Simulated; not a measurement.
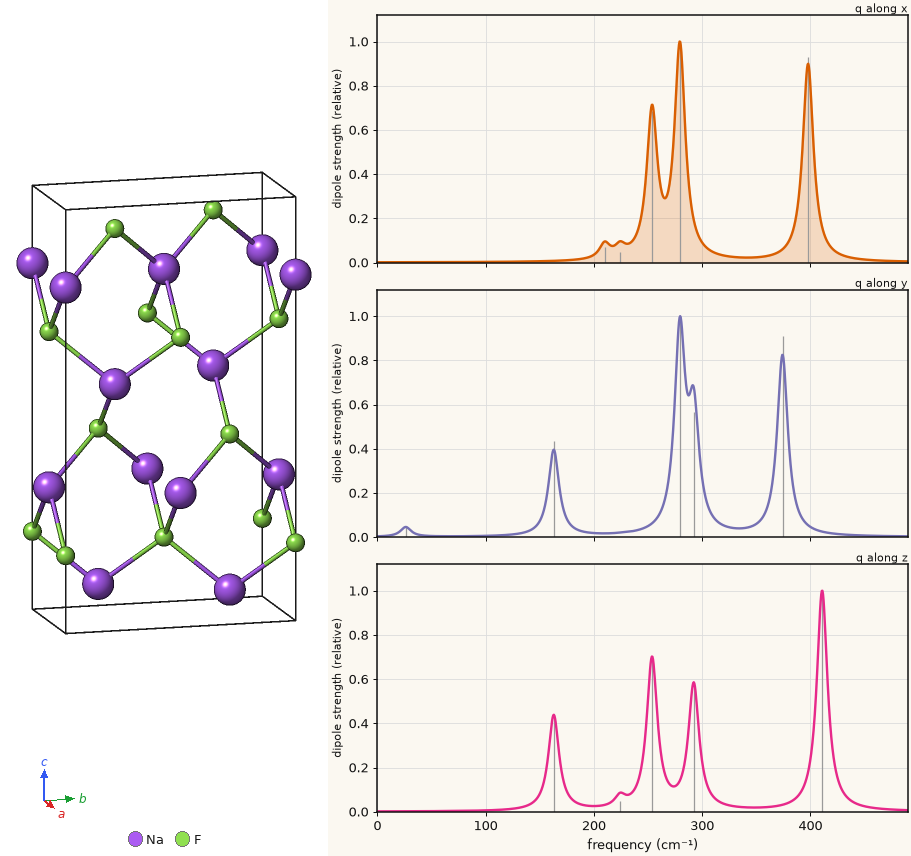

**Figure.** Polar optical modes, transverse and longitudinal, for each direction of approach to the zone centre for NaF, space group Fdd2 (No. 43) (cell built by us, not taken from a database). Lines are broadened by Lorentzians of 12 cm⁻¹ full width; each panel is scaled to its strongest line. Modes with imaginary frequency are left out of the spectrum. The conventional cell is drawn beside the plot.

Imaginary modes appear, the softest at 95.5i cm⁻¹, so the structure is dynamically unstable. Along x the polar lines lie at 209.9, 224.2, 253.7, 279.4, 397.8 cm⁻¹; along y the polar lines lie at 26.2, 162.9, 279.4, 292.2, 374.2 cm⁻¹; along z the polar lines lie at 162.9, 224.2, 253.7, 292.2, 410.8 cm⁻¹ (lines above 2 % of the strongest).

Computed with an electronic-structure code: optical phonons of an insulator on the approach to the zone centre along x, y and z with the field of polar modes, imaginary frequencies are negative; plane waves with PAW datasets. Level: PBE, no spin polarisation.

- wave cutoff: 420 eV
- k mesh: 8×8×8
- occupations: fixed
- pressure: 0 GPa

The given structure:
```
CELL_PARAMETERS angstrom
0.00000 3.16808 5.74732
1.65178 0.00000 5.74732
1.65178 3.16808 0.00000
ATOMIC_POSITIONS crystal
Na 0.18364 0.18364 0.81636
Na 0.43364 0.43364 0.06636
F 0.81636 0.81636 0.18364
F 0.06636 0.06636 0.43364
```

Note: symmetry narrowed by fft grid.

Run time: the PBE phonon run behind this took 6.6 min (wall time) on one thread of Arm Neoverse V2, with a peak memory of 1.4 GiB. Launch command: `dft run input.yaml --threads 1 --pin off --max-ram 3072MiB --backend cpu --events-out ev --progress --plain --runs-dir out`. The host was shared, and the program was a development build.
